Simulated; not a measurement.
System: CuO, space group Fm-3m (No. 225), 4 atoms in the cell, a structure borrowed from another compound.

```xyz
4
Lattice="2.1274 2.1274 0.0000 -2.1274 2.1274 0.0000 0.0000 0.0000 4.2549" Properties=species:S:1:pos:R:3 pbc="T T T"
Cu    0.0000    0.0000    0.0000
Cu    0.0000    2.1274    2.1274
O     0.0000    0.0000    2.1274
O     0.0000    2.1274    0.0000
```

Computed with an electronic-structure code: DFT with PBE, PAW plane waves, Ueff = 4.04 eV on Cu d, spin-polarised, 7×7×5 k mesh.

What will the band structure and density of states look like? The path is Γ–X–U–K–Γ–L–W–X.

A metal: 4 spin-up and 4 spin-down bands cross the Fermi level along this path. Bands cross the Fermi level on U–K, K–Γ, Γ–L and L–W, and not on Γ–X, X–U and W–X. At K the nearest levels lie 0.22 eV below and 0.14 eV above the Fermi level. The density of states at the Fermi level is about 3 per eV and cell (mean within 0.25 eV), or 0.76 per atom.

The structure was built from a prototype or by substitution, so it need not be a known phase.

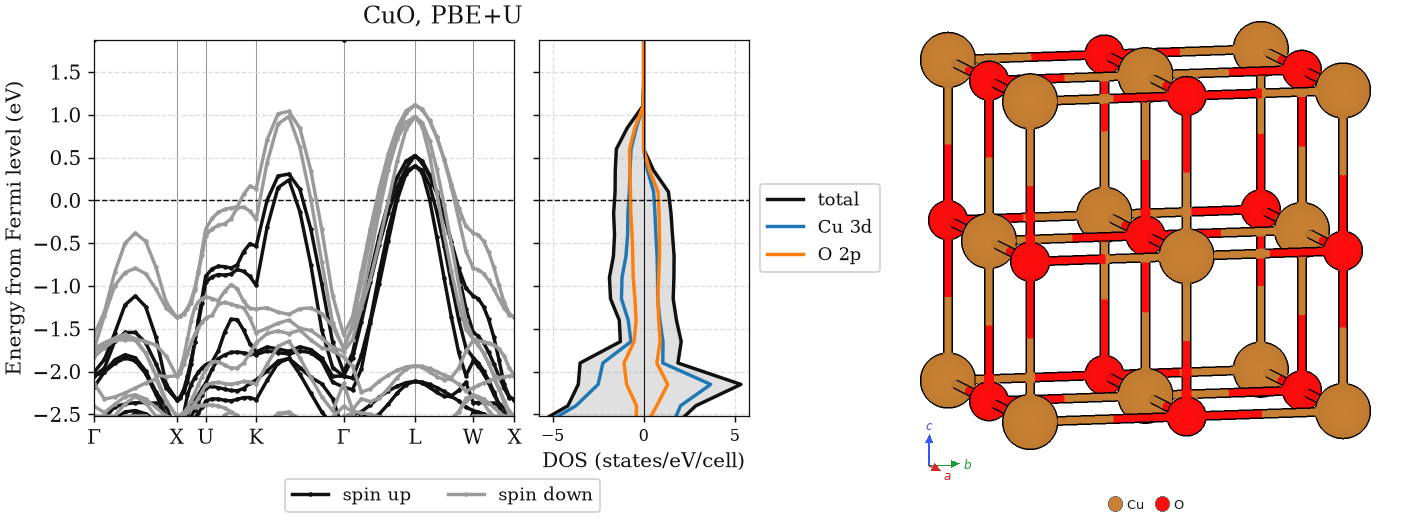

Band structure and density of states, beside the structure. Energies are counted from the Fermi level. The path runs straight from each named point to the next. The partial curves are projected on Löwdin-orthogonalised atomic shells. Spin-down states are drawn negative.

The run behind this (4 atoms in its input) took 23 s of wall time on one thread (processor not recorded). The program was a development build.
